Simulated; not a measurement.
Given this structure, the input geometry of an electronic-structure calculation (not necessarily at equilibrium); the starting structure was generated, so it need not be a known form of this composition, written in its standard cell:

Space group P6_3/mmc (No. 194). a = 2.501 Å, b = 2.501 Å, c = 8.195 Å, α = 90.00°, β = 90.00°, γ = 120.00°
```tsv
atom	site	symmetry	x	y	z
Ni	2a	-3m.	0.0000	0.0000	0.0000
Ni	2c	-6m2	0.3333	0.6667	0.2500
```

> Predict the [101] zone-axis pattern (120 kV, kinematic, B = 0.3 Å²).

The spots form a centred rectangular net whose two shortest vectors correspond to d = 2.17 Å and 2.09 Å, 61.1° apart. They are 0 1 0 and 1 0 -1. The pattern has symmetry 2mm. A glide plane extinguishes reflections such as 1 -2 -1, 1 1 -1; reflections such as 3 0 -3 are allowed by the space group but vanish because the atoms sit on special positions; reflections such as 2 -1 -2 are allowed by the space group alone, but for these atoms absent or too weak to see.

Strongest reflections with d > 0.80 Å, one of each family (|F|² from tabulated Gaussian fits of the electron scattering factors, times a small damping for the curvature of the Ewald sphere):

| hkl | d (Å) | I (strongest = 100) |
| --- | --- | --- |
| 1 0 -1 | 2.094 | 100 |
| 2 0 -2 | 1.047 | 67 |
| 0 1 0 | 2.166 | 35 |
| 2 1 -2 | 0.803 | 30 |
| 1 2 -1 | 0.815 | 10 |
| 0 2 0 | 1.083 | 8 |

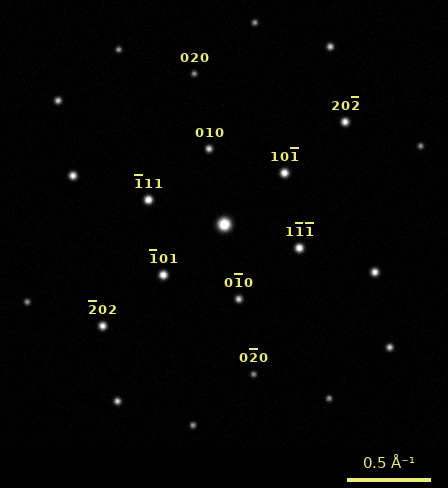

Calculated pattern, seen from the source side with [101] pointing towards the source.

The run behind this (4 atoms in its input) took 4.7 s on 2 threads of Arm Neoverse V2. The host was shared with other jobs. The program was a development build.
